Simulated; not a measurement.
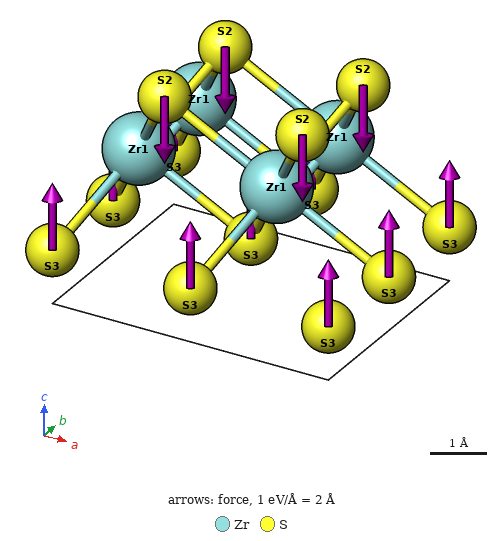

Starting geometry of a slab of composition ZrS2 (coarse preliminary run) with the computed forces as purple arrows. A ball-and-stick model of the 2 × 2 repeat of the cell, outlined in the plane, without the vacuum, seen slightly off an axis.

Computed with an electronic-structure code, DFT PBE, scalar-relativistic, plane waves, PAW. (plane-wave cutoff 420 eV; k-point mesh 6 × 6 × 1; occupations gaussian; smearing width 0.1 eV; no spin polarisation; cell and atoms relaxed; force threshold 0.05 eV/Å; at most 80 steps)

What follows when this structure is relaxed?

It isn't relaxed: the largest force vector, on S atoms, is 0.63 eV/Å. The atoms end up moving mostly along the starting forces (cosine between the two patterns 1.00). The largest moves relative to the cell and the layer's centre, 0.067 Å, are those of S2 and S3. S2 goes along the normal (−c). Zr stays in place. In the plane the drawn cell goes a 7.343 → 7.378 Å (+0.5 %), b 7.343 → 7.378 Å (+0.5 %). Among the contacts that change: Zr1–S2 2.604 → 2.574 Å. The energy falls by 38.8 meV per cell of the calculation in 3 accepted moves (5 points after the start). The largest force component goes from 0.63 to under 0.0001 eV/Å. The line search rejected the trial step at point 1 of the run, counted from 0. At 1 point the geometry stayed and the basis and grid were re-selected for the new cell (energy shift of 0.1 meV per cell of the calculation at most each time). The program noted that it reset the height of the cell. The run took 6.8 s on 4 threads of Arm Neoverse V1, with other jobs on the host, peak memory 0.59 GiB.
